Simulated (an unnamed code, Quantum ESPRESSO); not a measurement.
# honeycomb CdS, layer by layer, part 4 of 7

Wanted: polarisability and band edges of honeycomb CdS, layer by layer.

Quantum ESPRESSO 7.5; plane-wave DFT, PBE, SG15 norm-conserving pseudopotentials; geometry by the unnamed code with PAW datasets.

So far. Step 6 (Potential by pp.x, 1 layer): The slope in the vacuum is 0.100 eV/Å for an applied 0.10 V/Å, as it should be. Step 7 (Bands along a path, 1 layer: no field): Along this path the valence top lies at Γ and the conduction bottom at Γ.

## Step 9: Geometry from the unnamed code, 2 layers

Level of this step: plane-wave DFT, PBE-D3(BJ), unnamed-code PAW (unnamed code).

System of this step: honeycomb CdS, 2 layers, AA' stacking. The cell holds 4 atoms: 2 S and 2 Cd. Its edges and angles: a = 4.250 Å, b = 4.250 Å, c = 20.300 Å, α = 90.0°, β = 90.0°, γ = 120.0°. It derives from CdS. Vacuum lies along c.

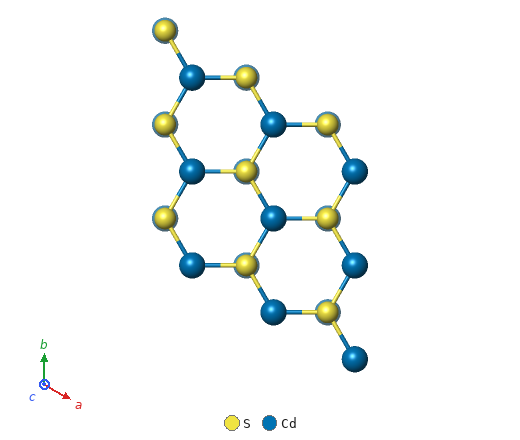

The cell of this step (sulfur yellow, cadmium blue). 3×3×1 cells are drawn.

File input.yaml:

```yaml
crystal:
  lattice:
    - [4.25, 0.0, 0.0]
    - [-2.125, 3.6806079661, 0.0]
    - [0.0, 0.0, 20.3]
  atoms:
    - { symbol: S, position: [0.6666666667, 0.3333333333, 0.4187192118] }
    - { symbol: Cd, position: [0.3333333333, 0.6666666667, 0.4187192118] }
    - { symbol: S, position: [0.3333333333, 0.6666666667, 0.5812807882] }
    - { symbol: Cd, position: [0.6666666667, 0.3333333333, 0.5812807882] }
kpoints:
  mp_grid: { grid: [6, 6, 1] }
hamiltonian:
  xc: pbe
  dispersion: d3bj
scf:
  occupations: { method: fermi_dirac, width: 0.05 }
  convergence: { dr2_threshold: 1.0e-08 }
efield:
  axis: 3
  dipole_correction: true
  ramp_position: 0.97
  ramp_width: 0.04
relax:
  f_tol: 0.01
  cell: { fix: [c, alpha, beta] }
output:
  write_potential: true
  write_density: true
  volumetric_format: npy
```

Command:

```sh
$ dft run input.yaml --threads 4 --pin off --max-ram 8192MiB --backend cpu --events-out ev --progress --plain --runs-dir out
```

Numbers of over 12 decimals in the logs are rounded to 6 here.

Log:

```text
[...]
Crystal: 4 atoms, lattice volume = 317.544 Å³
Basis set: ecut = 420 eV, 6193 PW (Γ), exchange–correlation on 60×60×288 points (8 copies of the dense FFT grid, shifted against one another)
Bands: 32, of which v1, the nominal top of the filled ones, is band 26 counted from 1 (25 counted from 0)
Symmetry: 6 space group operations
k-points: 7 of 36 (time reversal used)
[...]
SCF iter   1: F=—  HF=-18315.704507 eV  |F-HF|=—  |Δ(HF+E_count)|=         —  Δρ=8.21e-4  dr2=1.70e-3  ethr=1.77e-3  p=-0.000 e·Å  D=-3.03e-5 V/Å  ΔV_dip=0.00 eV  dr2_dipole=4.33e-8  V_vac-E_F(+/−)=4.76/4.76 eV  ⟨swp⟩=9.0  Hψ=1133  notcnv=0
[...]
SCF iter   7: F=-18315.706678 eV  HF=-18315.706678 eV  |F-HF|=2.28e-9  |Δ(HF+E_count)|=   1.30e-7  Δρ=8.72e-7  dr2=6.02e-9  ethr=1.92e-11  p=-0.000 e·Å  D=-6.59e-6 V/Å  ΔV_dip=0.00 eV  dr2_dipole=1.05e-9  V_vac-E_F(+/−)=4.82/4.82 eV  ⟨swp⟩=8.6  Hψ=1363  notcnv=0
SCF 1 converged in 7 iterations: F = -18315.706678 eV  dr2 = 6.02e-9
[...]
relax step   1: F+E_penalty+E_count = -18315.70667790 eV  Δ(F+E_penalty+E_count) = +0.000e0 eV  max|allowed force component| = 3.498e-1 eV/Å  Δτ_max = 0.0000 Å  P = -0.067 GPa  Ω = 317.544 Å³  fix = [c, alpha, beta]  reactions: c -0.627 GPa  (7 SCF iters, accepted)
Crystal: 4 atoms, lattice volume = 318.745 Å³
[...]
SCF iter   8: F=-18315.836688 eV  HF=-18315.836688 eV  |F-HF|=4.53e-9  |Δ(HF+E_count)|=   4.07e-8  Δρ=7.02e-7  dr2=5.98e-9  ethr=1.92e-11  p=0.000 e·Å  D=1.17e-5 V/Å  ΔV_dip=-0.00 eV  dr2_dipole=1.35e-9  V_vac-E_F(+/−)=4.78/4.78 eV  ⟨swp⟩=8.6  Hψ=1291  notcnv=0
SCF 2 converged in 8 iterations: F = -18315.836688 eV  dr2 = 5.98e-9
relax step   2: F+E_penalty+E_count = -18315.83668836 eV  Δ(F+E_penalty+E_count) = -1.300e-1 eV  max|allowed force component| = 3.205e-1 eV/Å  Δτ_max = 0.1948 Å  P = +0.314 GPa  Ω = 318.745 Å³  energy of the carried Pulay correction = -8.430e-5 eV  fix = [c, alpha, beta]  reactions: c -0.251 GPa  (8 SCF iters, accepted)
Crystal: 4 atoms, lattice volume = 321.943 Å³
Basis set: ecut = 420 eV, 6265 PW (Γ), exchange–correlation on 60×60×288 points (8 copies of the dense FFT grid, shifted against one another)
[...]
SCF iter   8: F=-18315.951823 eV  HF=-18315.951823 eV  |F-HF|=1.30e-9  |Δ(HF+E_count)|=   5.94e-9  Δρ=1.47e-6  dr2=9.49e-9  ethr=1.92e-11  p=-0.000 e·Å  D=-1.87e-5 V/Å  ΔV_dip=0.00 eV  dr2_dipole=4.80e-10  V_vac-E_F(+/−)=4.99/4.99 eV  ⟨swp⟩=7.1  Hψ=1429  notcnv=0
SCF 3 converged in 8 iterations: F = -18315.951823 eV  dr2 = 9.49e-9
[...]
relax step   3: F+E_penalty+E_count = -18315.95182298 eV  Δ(F+E_penalty+E_count) = -1.151e-1 eV  max|allowed force component| = 1.728e-1 eV/Å  Δτ_max = 0.1951 Å  P = +0.289 GPa  Ω = 321.943 Å³  energy of the carried Pulay correction = -3.072e-4 eV  fix = [c, alpha, beta]  reactions: c +0.107 GPa  (8 SCF iters, accepted)
[...]
relax step   4: F+E_penalty+E_count = -18315.91323877 eV  Δ(F+E_penalty+E_count) = +3.858e-2 eV  max|allowed force component| = 4.485e-1 eV/Å  Δτ_max = 0.1947 Å  P = -0.724 GPa  Ω = 324.429 Å³  energy of the carried Pulay correction = -4.790e-4 eV  fix = [c, alpha, beta]  (9 SCF iters, rejected (line search))
[...]
relax step   5: F+E_penalty+E_count = -18315.97623197 eV  Δ(F+E_penalty+E_count) = -2.441e-2 eV  max|allowed force component| = 9.291e-2 eV/Å  Δτ_max = 0.0870 Å  P = +0.107 GPa  Ω = 323.262 Å³  energy of the carried Pulay correction = -3.985e-4 eV  fix = [c, alpha, beta]  reactions: c +0.168 GPa  (9 SCF iters, accepted)
[...]
relax step   6: F+E_penalty+E_count = -18315.97875756 eV  Δ(F+E_penalty+E_count) = -2.526e-3 eV  max|allowed force component| = 9.672e-3 eV/Å  Δτ_max = 0.0299 Å  P = +0.032 GPa  Ω = 321.899 Å³  energy of the carried Pulay correction = -3.041e-4 eV  fix = [c, alpha, beta]  reactions: c +0.017 GPa  (7 SCF iters, accepted)
[...]
SCF iter   3: F=-18315.979035 eV  HF=-18315.979034 eV  |F-HF|=3.50e-7  |Δ(HF+E_count)|=   2.50e-6  Δρ=1.92e-6  dr2=2.62e-9  ethr=1.92e-11  p=0.000 e·Å  D=2.07e-5 V/Å  ΔV_dip=-0.00 eV  dr2_dipole=1.30e-11  V_vac-E_F(+/−)=5.17/5.17 eV  ⟨swp⟩=15.6  Hψ=1607  notcnv=0
SCF 7 converged in 3 iterations: F = -18315.979035 eV  dr2 = 2.62e-9
relax step   7: F+E_penalty+E_count = -18315.97903459 eV  Δ(F+E_penalty+E_count) = -2.770e-4 eV  max|allowed force component| = 9.673e-3 eV/Å  Δτ_max = 0.0000 Å  P = +0.032 GPa  Ω = 321.899 Å³  fix = [c, alpha, beta]  reactions: c +0.016 GPa  stress off target by 4.01e-2 GPa on what of the cell is left free  SCF on the basis re-selected at this cell (its energy is not comparable with the rows above)  (3 SCF iters)
[...]
WARN: The input density's exchange-correlation potential varies sharply where the density is thin. Do not read a vacuum level from v_tot or v_xc, or from such a field of the output density. On a cell that repeats whose density bears no net charge and no dipole along the vacuum's axis use v_es (v_loc + v_h of the components); under efield.dipole_correction with no amplitude use v_es + v_field, which holds any external [...]
SCF converged after 3 iterations
Free energy (F): -18315.979035 eV
[...]
Internal energy: -18315.979035 eV  (E = F + TS)
E sigma→0 (E₀):  -18315.979035 eV
Fermi energy:    -1.219939 eV
Dipole field:    D = 0.000025 V/Å  (p = 0.000044 e·Å, saw-weighted, corrected)
Work function:   Φ+ = 5.1660 eV   Φ− = 5.1665 eV
[...]
--- Forces (eV/Å), atoms counted from 1 ---
  atom   1  S      0.00000000    -0.00000000    -0.00927851
  atom   2  Cd     0.00000000     0.00000000    -0.00315519
  atom   3  S      0.00000000     0.00000000     0.00967249
  atom   4  Cd     0.00000000    -0.00000000     0.00276062
  max |Σ_I F_I| component: 5.96e-7 eV/Å
--- Stress (GPa, compression-positive) ---
        0.040099       0.000000       0.000000
        0.000000       0.040099      -0.000000
        0.000000      -0.000000       0.016013
  P = ⅓ Tr σ = 0.0321 GPa (0.321 kbar)
--- Band table (eV; the first three rows and the last of 7) ---
  k-point 0: bands = [... 22 lower, -2.6513, -2.4994, -2.1822, -2.1822, -0.3161, 0.0532, 3.3314, 3.6314, ... 2 higher]
  k-point 1: bands = [... 22 lower, -3.1165, -3.0115, -2.4446, -2.2982, 0.6410, 0.9678, 3.2131, 3.6703, ... 2 higher]
  k-point 2: bands = [... 22 lower, -3.7150, -3.6384, -2.9207, -2.3771, 1.4395, 1.5938, 2.8979, 3.8070, ... 2 higher]
  k-point 6: bands = [... 22 lower, -5.0667, -4.0049, -2.8940, -2.8938, 2.8669, 2.8670, 3.7435, 3.7440, ... 2 higher]
--- Relaxed structure (6 steps of the walk, 5 accepted, 1 SCFs on fresh bases) ---
[...]
cell:  # Å, volume = 321.8987 Å³
    - [4.279039, 0.0, 0]
    - [-2.139520, 3.705757, 0]
    - [0, 0, 20.3]
  atoms:
    - { symbol: S, position: [0.666667, 0.333333, 0.419850] }
    - { symbol: Cd, position: [0.333333, 0.666667, 0.442452] }
    - { symbol: S, position: [0.333333, 0.666667, 0.580147] }
    - { symbol: Cd, position: [0.666667, 0.333333, 0.557551] }
```

Wall time 13 s (4 threads of Arm Neoverse V1, shared host); peak memory 0.59 GiB.

The steps of the relaxation:

```tsv
step	energy less that of the first step (eV)	largest force component (eV/Å)	pressure (GPa)	volume (Å³)
1	0.0000	0.3498	-0.07	317.54
2	-0.1300	0.3205	0.31	318.75
3	-0.2451	0.1728	0.29	321.94
4	-0.2066	0.4485	-0.72	324.43
5	-0.2696	0.0929	0.11	323.26
6	-0.2721	0.0097	0.03	321.90
7*	-0.2724	0.0097	0.03	321.90
```

Relaxation steps marked * repeat the geometry before them on a plane-wave basis chosen anew for their cell, so energy and pressure can jump there. Relaxation step 4 was tried and not accepted.

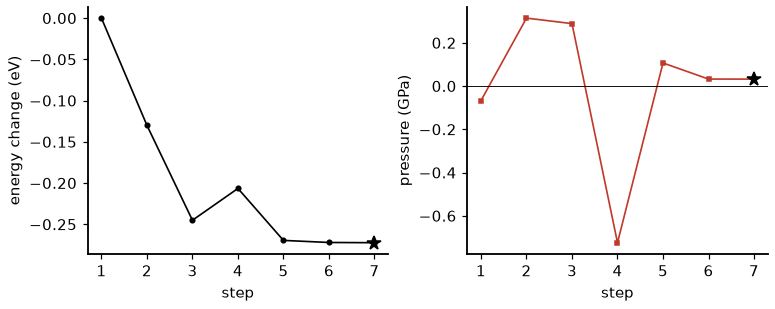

Energy and pressure along the relaxation. Stars mark steps on a basis chosen anew.

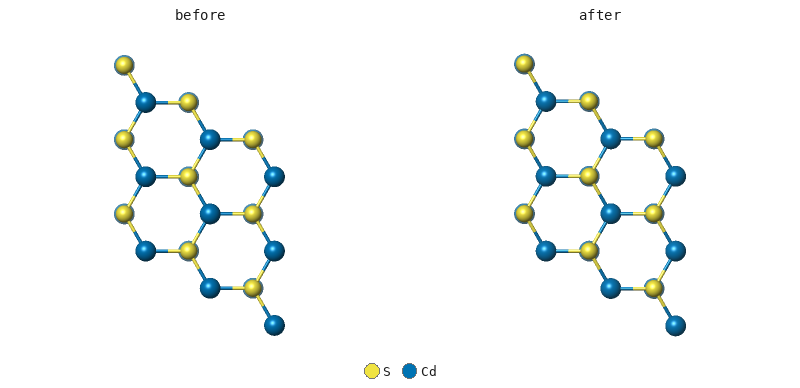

Before and after, at one scale.

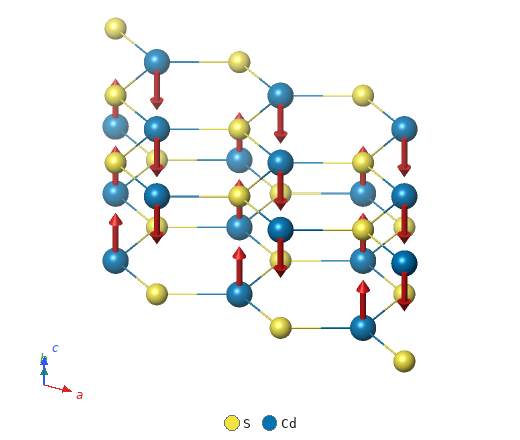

Displacements in the relaxation, exaggerated, measured against the changing cell; the longest in the cell stands for 0.48 Å. 3×3×1 cells are drawn.

```tsv
cell as run	before	after	change
a (Å)	4.250	4.279	+0.7 %
b (Å)	4.250	4.279	+0.7 %
```

The atoms that moved most (Å, along periodic axes as changes of fractional coordinates times the final cell, across vacuum about the mean position):

```tsv
atom	dx	dy	dz	length
Cd2	0.000	0.000	0.482	0.482
Cd4	0.000	0.000	-0.482	0.482
S3	0.000	0.000	-0.023	0.023
S1	0.000	0.000	0.023	0.023
```

Final coordinates:

```xyz
4
Lattice="4.2790 0.0000 0.0000 -2.1395 3.7058 0.0000 0.0000 0.0000 20.3000" Properties=species:S:1:pos:R:3
S     2.1395    1.2353    8.5230
Cd    0.0000    2.4705    8.9818
S     0.0000    2.4705   11.7770
Cd    2.1395    1.2353   11.3183
```

Numbers from this step:

| Property | Result |
| --- | --- |
| free energy | -18315.9790 eV |
| Fermi energy | -1.220 eV |
| gap by band count | 1.866 eV |
| dipole along the normal | 4.36e-5 e·Å |
| vacuum level at the upper face over a Fermi level inside the gap | 5.166 eV |
| vacuum level at the lower face over a Fermi level inside the gap | 5.167 eV |

## Step 10: Self-consistent run, 2 layers: no field

Level of this step: plane-wave DFT, PBE, SG15 norm-conserving pseudopotentials (Quantum ESPRESSO 7.5).

File n2.f0.in:

```
&control
  prefix = 'n2.f0'
  outdir = './out'
  pseudo_dir = './pseudo'
  calculation = 'scf'
  tprnfor = .true.
  tefield = .true.
  dipfield = .true.
/
&system
  ibrav = 0
  nat = 4
  ntyp = 2
  ecutwfc = 60
  ecutrho = 240
  occupations = 'smearing'
  smearing = 'fd'
  degauss = 0.004
  edir = 3
  emaxpos = 0.97
  eopreg = 0.04
  eamp = 0.0
  nbnd = 30
/
&electrons
  conv_thr = 1e-09
  mixing_beta = 0.4
  electron_maxstep = 120
  mixing_mode = 'plain'
/
ATOMIC_SPECIES
  S   32.0600  S_ONCV_PBE-1.2.upf
  Cd  112.4140  Cd_ONCV_PBE-1.2.upf
CELL_PARAMETERS angstrom
  4.27903949911873 0.00000000000000 0.00000000000000
  -2.13951974955936 3.70575691003386 -0.00000000000000
  0.00000000000000 0.00000000000000 20.30000000000000
ATOMIC_POSITIONS crystal
  S   0.666666666667 0.333333333333 0.419849959515
  Cd  0.333333333333 0.666666666667 0.442452099940
  S   0.333333333333 0.666666666667 0.580147193822
  Cd  0.666666666667 0.333333333333 0.557550746723
K_POINTS automatic
  6 6 1 0 0 0
```

Command:

```sh
$ OMP_NUM_THREADS=1 mpirun -n 4 pw.x -nk 2 -in n2.f0.in > n2.f0.out
```

Log:

```text
[banner, memory and clock lines left out]
Program PWSCF v.7.5 starts
[...]
number of electrons       =        52.00
     number of Kohn-Sham states=           30
     kinetic-energy cutoff     =      60.0000  Ry
     charge density cutoff     =     240.0000  Ry
[...]
number of k points=    20  Fermi-Dirac smearing, width (Ry)=  0.0040
[...]
Dense  grid:   136365 G-vectors     FFT dimensions: (  40,  40, 192)
[...]
negative rho (up, down):  2.209E-04 0.000E+00
[...]
Starting wfcs are random
[...]
negative rho (up, down):  2.739E-05 0.000E+00
[...]
estimated scf accuracy    <       0.33328391 Ry
[...]
negative rho (up, down):  1.196E-05 0.000E+00
[...]
estimated scf accuracy    <       0.02154323 Ry
[...]
negative rho (up, down):  5.139E-06 0.000E+00
[...]
estimated scf accuracy    <       0.00458498 Ry
[...]
negative rho (up, down):  1.710E-07 0.000E+00
[...]
estimated scf accuracy    <       0.00120918 Ry
[...]
negative rho (up, down):  7.997E-08 0.000E+00
[...]
estimated scf accuracy    <       0.00006297 Ry
[...]
estimated scf accuracy    <       0.00002269 Ry
[...]
estimated scf accuracy    <       0.00001274 Ry
[...]
estimated scf accuracy    <       0.00000087 Ry
[...]
estimated scf accuracy    <       0.00000014 Ry
[...]
estimated scf accuracy    <       0.00000007 Ry
[...]
estimated scf accuracy    <       0.00000002 Ry
[...]
Total length         36.8270 bohr
[...]
estimated scf accuracy    <          3.5E-09 Ry
[...]
Computed dipole along edir(3) :
        Dipole                0.0001 Ry au,          0.0002 Debye
        Dipole field          0.0000 Ry au,
        Potential amp.       -0.0000 Ry
        Total length         36.8270 bohr
[...]
the Fermi energy is    -0.9655 ev
!    total energy              =    -662.79675935 Ry
     estimated scf accuracy    <          3.6E-10 Ry
     smearing contrib. (-TS)   =      -0.00000000 Ry
     internal energy E=F+TS    =    -662.79675935 Ry
[...]
one-electron contribution =   -2638.42615390 Ry
     hartree contribution      =    1307.44311630 Ry
     xc contribution           =     -64.51567068 Ry
     ewald contribution        =     732.70194893 Ry
     electric field correction =       0.00000000 Ry
     convergence has been achieved in  13 iterations
[...]
Total force =     0.006531     Total SCF correction =     0.000177
[...]
```

This step gave:

```
free energy                          : -9017.8093 eV
Fermi energy                         : -0.9655 eV
dipole along the normal              : 4.16e-5 e·Å
valence top, on the run's zero       : -1.938 eV
conduction bottom, on the run's zero : -0.06509 eV
gap by band count                    : 1.873 eV
```

## Step 11: Potential by pp.x, 2 layers

File n2.f0.pot.in:

```
&inputpp
  prefix = 'n2.f0'
  outdir = './out'
  filplot = 'n2.f0.pot.dat'
  plot_num = 11
/
```

Command:

```sh
$ OMP_NUM_THREADS=1 mpirun -n 4 pp.x -in n2.f0.pot.in > n2.f0.pot.out
```

This step gave:

| Quantity | Value |
| --- | --- |
| slope of the potential above | 1.12e-5 eV/Å |
| upper vacuum line continued to the top atoms, over the valence top | 6.141 eV |
| slope of the potential below | -8.54e-6 eV/Å |
| lower vacuum line continued to the bottom atoms, over the valence top | 6.142 eV |
| vacuum level at the upper face over the valence top of the mesh | 6.141 eV |
| vacuum level at the lower face over the valence top of the mesh | 6.142 eV |

## Step 12: SCF with pw.x, 2 layers: field 0.1 V/Å

n2.f1.in is the input of step 10 with these lines changed:

```diff
@@ -1,3 +1,3 @@
 &control
-  prefix = 'n2.f0'
+  prefix = 'n2.f1'
   outdir = './out'
@@ -21,3 +21,3 @@
   eopreg = 0.04
-  eamp = 0.0
+  eamp = 0.00194469
   nbnd = 30
@@ -29,2 +29,3 @@
   mixing_mode = 'plain'
+  startingpot = 'file'
 /
```

Command:

```sh
$ cp -r out/n2.f0.save out/n2.f1.save
$ OMP_NUM_THREADS=1 mpirun -n 4 pw.x -nk 2 -in n2.f1.in > n2.f1.out
```

Log:

```text
[banner, memory and clock lines left out]
Program PWSCF v.7.5 starts
[...]
number of electrons       =        52.00
     number of Kohn-Sham states=           30
     kinetic-energy cutoff     =      60.0000  Ry
     charge density cutoff     =     240.0000  Ry
[...]
number of k points=    20  Fermi-Dirac smearing, width (Ry)=  0.0040
[...]
Dense  grid:   136365 G-vectors     FFT dimensions: (  40,  40, 192)
     The initial density is read from file :
[...]
Starting wfcs are random
[...]
estimated scf accuracy    <       0.00437850 Ry
[...]
estimated scf accuracy    <       0.00883723 Ry
[...]
estimated scf accuracy    <       0.00001115 Ry
[...]
estimated scf accuracy    <       0.00000254 Ry
[...]
estimated scf accuracy    <       0.00000009 Ry
[...]
estimated scf accuracy    <          9.4E-09 Ry
[...]
estimated scf accuracy    <          1.5E-09 Ry
[...]
Computed dipole along edir(3) :
        Dipole                0.0834 Ry au,          0.2121 Debye
        Dipole field          0.0005 Ry au,
        E field amplitude [Ha a.u.]:  1.9447E-03
        Potential amp.        0.1077 Ry
        Total length         36.8270 bohr
[...]
the Fermi energy is    -0.9514 ev
!    total energy              =    -662.79692187 Ry
     estimated scf accuracy    <          2.4E-10 Ry
     smearing contrib. (-TS)   =      -0.00000000 Ry
     internal energy E=F+TS    =    -662.79692187 Ry
[...]
one-electron contribution =   -2638.42405201 Ry
     hartree contribution      =    1307.44109021 Ry
     xc contribution           =     -64.51562473 Ry
     ewald contribution        =     732.70194893 Ry
     electric field correction =      -0.00028427 Ry
     convergence has been achieved in   8 iterations
[...]
Total force =     0.007009     Total SCF correction =     0.000133
[...]
```

Read from the output:

- free energy: -9017.8115 eV
- Fermi energy: -0.9514 eV
- dipole along the normal: 0.04416 e·Å
- valence top, on the run's zero: -1.922 eV
- conduction bottom, on the run's zero: -0.05129 eV
- gap by band count: 1.871 eV

## Step 13: Potential by pp.x, 2 layers

File n2.f1.pot.in:

```
&inputpp
  prefix = 'n2.f1'
  outdir = './out'
  filplot = 'n2.f1.pot.dat'
  plot_num = 11
/
```

Command:

```sh
$ OMP_NUM_THREADS=1 mpirun -n 4 pp.x -in n2.f1.pot.in > n2.f1.pot.out
```

Numbers from this step:

- slope of the potential above: 0.1000 eV/Å
- upper vacuum line continued to the top atoms, over the valence top: 6.052 eV
- slope of the potential below: 0.09999 eV/Å
- lower vacuum line continued to the bottom atoms, over the valence top: 6.231 eV

The slope in the vacuum is 0.100 eV/Å for an applied 0.10 V/Å, as it should be.

(Part 4 of 7 ends here.)

[Logs are printed without paths, hosts, clocks, repeated set-up lines and the standing remarks that a program may print on its own settings, such as how far it seeks lower states.]

[Hosts, paths, dates, database ids (printed as entryN), source tags and the programs' standing remarks are cut or masked in the printed files.]

[Maps of the electrostatic potential energy from the unnamed code leave out the sawtooth potential of an applied field or a dipole correction, so their vacuum need not be flat; planar profiles and work functions include it.]
